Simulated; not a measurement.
## What a change does: geometry relaxation on GaAs

System: GaAs (P-6m2, 2 atoms in the cell).
Method of run 1: Kohn-Sham DFT of a periodic cell, PBE0, built-in PAW, no spin polarisation.

The structure was made by swapping elements on the sites of another compound; it need not be a known phase. Text and figures count atoms from 1; the logs count them from 0 in places.

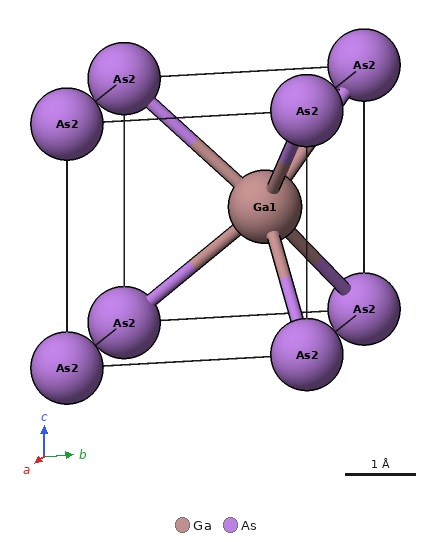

The input geometry (ball-and-stick view of the cell of the calculation, seen slightly off an axis; atoms are numbered from 1 in the order of the input). An atom can appear more than once, as a periodic image.

## The input, run 1
```yaml
crystal:
  lattice:
    - [3.60640121, 0.0, 0.0]
    - [-1.8032006, 3.12323506, 0.0]
    - [0.0, 0.0, 3.57319416]
  atoms:
    - { symbol: Ga, position: [0.33333333, 0.66666667, 0.5] }
    - { symbol: As, position: [0.0, 0.0, 0.0] }
hamiltonian:
  xc: pbe0
  pseudopotentials: { kind: paw }
kpoints:
  mp_grid: { grid: [5, 5, 4] }
scf:
  occupations: { method: fermi_dirac, width: 0.05 }
output:
  forces: true
  stress: true
  eigenvalues: true
relax:
  f_tol: 0.01
  max_steps: 40
  cell: { stress_tol: 0.05 }
```

Hardware: 1 × NVIDIA H100 80GB HBM3, 2 threads of AMD EPYC (Zen 3), 144 GiB of memory available, shared host.

## Output, shortened to warnings, some set-up lines, iterations and results (run 1)
```
Basis set: ecut = 420 eV, 767 PW (Γ), exchange–correlation on 50×50×48 points (8 copies of the dense FFT grid, shifted against one another)
Symmetry: 12 space group operations
k-points: 15 of 100 (time reversal used)
Initial density: superposition of atomic densities (neutral atoms: chi_scale 0, normalization atom), corrected by the library's trained network
[...]
SCF iter   1: F=—  HF=-8638.817061 eV  |F-HF|=—  |Δ(HF+E_count)|=         —  Δρ=3.69e-3  dr2=1.02e-2  ethr=1.77e-3  ⟨swp⟩=6.0  Hψ=1019  notcnv=0
SCF iter   2: F=—  HF=-8638.815876 eV  |F-HF|=—  |Δ(HF+E_count)|=   1.18e-3  Δρ=2.54e-3  dr2=5.34e-3  ethr=3.64e-5  ⟨swp⟩=2.3  Hψ=496  notcnv=0
SCF iter   3: F=—  HF=-8638.814894 eV  |F-HF|=—  |Δ(HF+E_count)|=   9.82e-4  Δρ=7.72e-4  dr2=3.59e-4  ethr=1.22e-6  ⟨swp⟩=3.0  Hψ=1228  notcnv=0
SCF iter   4: F=—  HF=-8638.814643 eV  |F-HF|=—  |Δ(HF+E_count)|=   2.51e-4  Δρ=3.38e-4  dr2=4.53e-5  ethr=1.22e-6  ⟨swp⟩=4.0  Hψ=775  notcnv=0
SCF iter   5: F=—  HF=-8638.814643 eV  |F-HF|=—  |Δ(HF+E_count)|=   2.15e-7  Δρ=1.20e-4  dr2=3.74e-6  ethr=1.62e-7  ⟨swp⟩=3.1  Hψ=542  notcnv=0
[... 148 lines ...]
SCF iter   4: F=—  HF=-8640.393281 eV  |F-HF|=—  |Δ(HF+E_count)|=  1.75e-10  Δρ=3.65e-8  dr2=2.55e-10  ethr=1.00e-12  ⟨swp⟩=2.0  Hψ=482  notcnv=0
SCF iter   5: F=—  HF=-8640.393281 eV  |F-HF|=—  |Δ(HF+E_count)|=   3.79e-9  Δρ=4.48e-7  dr2=1.11e-10  ethr=1.00e-12  ⟨swp⟩=4.1  Hψ=775  notcnv=0
SCF iter   6: F=-8640.393281 eV  HF=-8640.393281 eV  |F-HF|=3.64e-12  |Δ(HF+E_count)|=  7.28e-11  Δρ=8.67e-8  dr2=6.55e-12  ethr=1.00e-12  ⟨swp⟩=2.9  Hψ=508  notcnv=0
SCF 21 converged in 6 iterations: F = -8640.393281 eV  dr2 = 6.55e-12
relax step   6: F+E_penalty+E_count = -8640.39328098 eV  Δ(F+E_penalty+E_count) = +4.398e-4 eV  max|allowed force component| = 5.667e-17 eV/Å  Δτ_max = 0.0000 Å  P = +0.004 …
basis re-selected at this cell: Δ(F+E_penalty+E_count) = +4.398e-4 eV, ΔP = -0.009 GPa vs the last step (what re-selecting the basis moved, of the pressure what is left beyond the Pulay correction that the steps carried, after the strain that the cell walked since its last selection, with what the …
hybrid SCF converged: 2 outer / 13 inner (+0 warm-up), last move |dexx| = 4.63e-9 eV, tail = 8.97e-11 eV
Stability not checked: this state was not tested for a lower state beside it, because the functional holds exact exchange (a hybrid, or Hartree-Fock), whose exchange loop this test does not read (fock_operator; see scf.lower_state_search)
Free energy (F): -8640.393281 eV
Frozen-core exchange: fock
Harris-Foulkes:  -8640.393281 eV  (|F-HF|=3.64e-12)
Internal energy: -8640.384935 eV  (E = F + TS)
E sigma→0 (E₀):  -8640.389108 eV
Entropy (-TS):   -0.008346 eV (-4.173 meV/atom)
Fermi energy:    10.750208 eV
--- Per-component energies (eV) ---
  E_band       = -348.026569
  E_kinetic    = 216.452688
  E_local      = -3474.081904  (includes V_loc(G=0)·N_el)
  E_nonlocal   = -245.242373
  E_hartree    = 1781.123068
  E_xc         = -113.955747
  E_vxc        = -105.564317  (∫ρ·V_xc dr)
  E_exx        = -120.402888  (= α·E_x^exact, valence–valence)
  E_paw        = -3738.749716  (= ΣΔE_a)
  E_vpaw       = -61.030925  (= ΣTr[D̂ρ^β])
  E_aug_tail   = -0.000130  (compensation charges beyond the density's cutoff)
  E_ewald      = -2944.800834
  E_core_change = -0.727099  (= ΣΔE_core)
  E_smearing   = -0.008346  (= −TS)
  E_closure    = 0.000000  (closes the sum)
  Σ components = -8640.393281   (vs F -8640.393281, Δ=1.82e-12)
--- Forces (eV/Å), atoms counted from 1 ---
  atom   1  Ga    -0.00000000     0.00000000     0.00000000
  atom   2  As     0.00000000    -0.00000000     0.00000000
  max |Σ_I F_I| component: 1.09e-16 eV/Å
--- Stress (GPa, compression-positive) ---
        0.011431       0.000000       0.000000
        0.000000       0.011431       0.000000
        0.000000       0.000000      -0.011721
  P = ⅓ Tr σ = 0.0037 GPa (0.037 kbar)
[...]
```

Run 2 used a changed input.

## The two runs side by side

| quantity | run 1 | run 2 |
| --- | --- | --- |
| outcome | converged | converged |
| free energy per atom (eV) | −4320.1966 | −4320.3153 |
| energy per atom, smearing taken to zero (eV) | −4320.1946 | −4320.3133 |
| gap on the mesh (eV) | 0.00 | 0.00 |
| pressure (GPa) | 0.00 | 0.00 |
| volume per atom (Å³) | 19.81 | 20.57 |
| largest force (eV/Å) | 0.000 | 0.000 |
| irreducible k-points | 15 | 15 |
| wall time (shared host) | 43 s | 1.8 min |

What was changed in the input?

The change (lines with − go, lines with + come):
```diff
-  xc: pbe0
+  xc: { exchange: pbe, correlation: pbe, exx: { coeff: 0.25, omega: 0.3 } }
```

The total energies belong to different methods, so their difference says nothing on which is more stable or more accurate. The volume per atom goes from 19.81 to 20.57 Å³. On the same kind of shared host run 2 took about 2.5 times as long.

## Output, shortened to warnings, some set-up lines, iterations and results (run 2)
```
Basis set: ecut = 420 eV, 767 PW (Γ), exchange–correlation on 50×50×48 points (8 copies of the dense FFT grid, shifted against one another)
Symmetry: 12 space group operations
k-points: 15 of 100 (time reversal used)
Initial density: superposition of atomic densities (neutral atoms: chi_scale 0, normalization atom), corrected by the library's trained network
[...]
SCF iter   1: F=—  HF=-8638.817169 eV  |F-HF|=—  |Δ(HF+E_count)|=         —  Δρ=3.68e-3  dr2=1.02e-2  ethr=1.77e-3  ⟨swp⟩=6.0  Hψ=1019  notcnv=0
SCF iter   2: F=—  HF=-8638.815979 eV  |F-HF|=—  |Δ(HF+E_count)|=   1.19e-3  Δρ=2.54e-3  dr2=5.34e-3  ethr=3.64e-5  ⟨swp⟩=2.3  Hψ=496  notcnv=0
SCF iter   3: F=—  HF=-8638.815019 eV  |F-HF|=—  |Δ(HF+E_count)|=   9.61e-4  Δρ=7.95e-4  dr2=3.76e-4  ethr=1.28e-6  ⟨swp⟩=3.0  Hψ=1229  notcnv=0
SCF iter   4: F=—  HF=-8638.814752 eV  |F-HF|=—  |Δ(HF+E_count)|=   2.67e-4  Δρ=3.42e-4  dr2=4.47e-5  ethr=1.28e-6  ⟨swp⟩=4.0  Hψ=777  notcnv=0
SCF iter   5: F=—  HF=-8638.814753 eV  |F-HF|=—  |Δ(HF+E_count)|=   1.17e-6  Δρ=1.24e-4  dr2=3.95e-6  ethr=1.60e-7  ⟨swp⟩=3.1  Hψ=534  notcnv=0
[... 194 lines ...]
SCF 32 converged in 5 iterations: F = -8640.630596 eV  dr2 = 4.99e-13
SCF iter   1: F=—  HF=-8640.630596 eV  |F-HF|=—  |Δ(HF+E_count)|=         —  Δρ=1.14e-7  dr2=2.23e-12  ethr=1.17e-12  ⟨swp⟩=11.9  Hψ=913  notcnv=0
SCF iter   2: F=-8640.630596 eV  HF=-8640.630596 eV  |F-HF|=0.00e0  |Δ(HF+E_count)|=  1.82e-12  Δρ=3.57e-8  dr2=2.32e-13  ethr=1.00e-12  ⟨swp⟩=2.0  Hψ=483  notcnv=0
SCF 33 converged in 2 iterations: F = -8640.630596 eV  dr2 = 2.32e-13
relax step  10: F+E_penalty+E_count = -8640.63059578 eV  Δ(F+E_penalty+E_count) = -1.965e-5 eV  max|allowed force component| = 9.252e-18 eV/Å  Δτ_max = 0.0000 Å  P = -0.002 …
basis re-selected at this cell: Δ(F+E_penalty+E_count) = -1.965e-5 eV, ΔP = -0.000 GPa vs the last step (what re-selecting the basis moved, of the pressure what is left beyond the Pulay correction that the steps carried, after the strain that the cell walked since its last selection, with what the …
hybrid SCF converged: 2 outer / 7 inner (+0 warm-up), last move |dexx| = 6.54e-13 eV, tail = 1.27e-12 eV
Stability not checked: this state was not tested for a lower state beside it, because the functional holds exact exchange (a hybrid, or Hartree-Fock), whose exchange loop this test does not read (fock_operator; see scf.lower_state_search)
Free energy (F): -8640.630596 eV
Frozen-core exchange: fock
Harris-Foulkes:  -8640.630596 eV  (|F-HF|=0.00e0)
Internal energy: -8640.622683 eV  (E = F + TS)
E sigma→0 (E₀):  -8640.626639 eV
Entropy (-TS):   -0.007913 eV (-3.956 meV/atom)
Fermi energy:    10.048255 eV
--- Per-component energies (eV) ---
  E_band       = -346.584604
  E_kinetic    = 215.564858
  E_local      = -3575.392340  (includes V_loc(G=0)·N_el)
  E_nonlocal   = -246.590846
  E_hartree    = 1824.391605
  E_xc         = -121.757706
  E_vxc        = -111.759046  (∫ρ·V_xc dr)
  E_exx        = -103.927090  (= α·E_x^exact, valence–valence)
  E_paw        = -3745.968591  (= ΣΔE_a)
  E_vpaw       = -69.336119  (= ΣTr[D̂ρ^β])
  E_aug_tail   = -0.000128  (compensation charges beyond the density's cutoff)
  E_ewald      = -2886.272704
  E_core_change = -0.669740  (= ΣΔE_core)
  E_smearing   = -0.007913  (= −TS)
  E_closure    = -0.000000  (closes the sum)
  Σ components = -8640.630596   (vs F -8640.630596, Δ=-1.82e-12)
--- Forces (eV/Å), atoms counted from 1 ---
  atom   1  Ga    -0.00000000     0.00000000     0.00000000
  atom   2  As     0.00000000     0.00000000     0.00000000
  max |Σ_I F_I| component: 1.97e-17 eV/Å
--- Stress (GPa, compression-positive) ---
       -0.006222      -0.000000       0.000000
       -0.000000      -0.006222       0.000000
        0.000000       0.000000       0.007531
  P = ⅓ Tr σ = -0.0016 GPa (-0.016 kbar)
--- Relaxed structure (8 steps of the walk, 8 accepted, 2 SCFs on fresh bases) ---
  F+E_penalty+E_count = -8640.63059578 eV   max|allowed force component| = 9.252e-18 eV/Å   (the final SCF, on the basis selected at the relaxed cell)
  cell:  # Å, volume = 41.1475 Å³
[...]
```
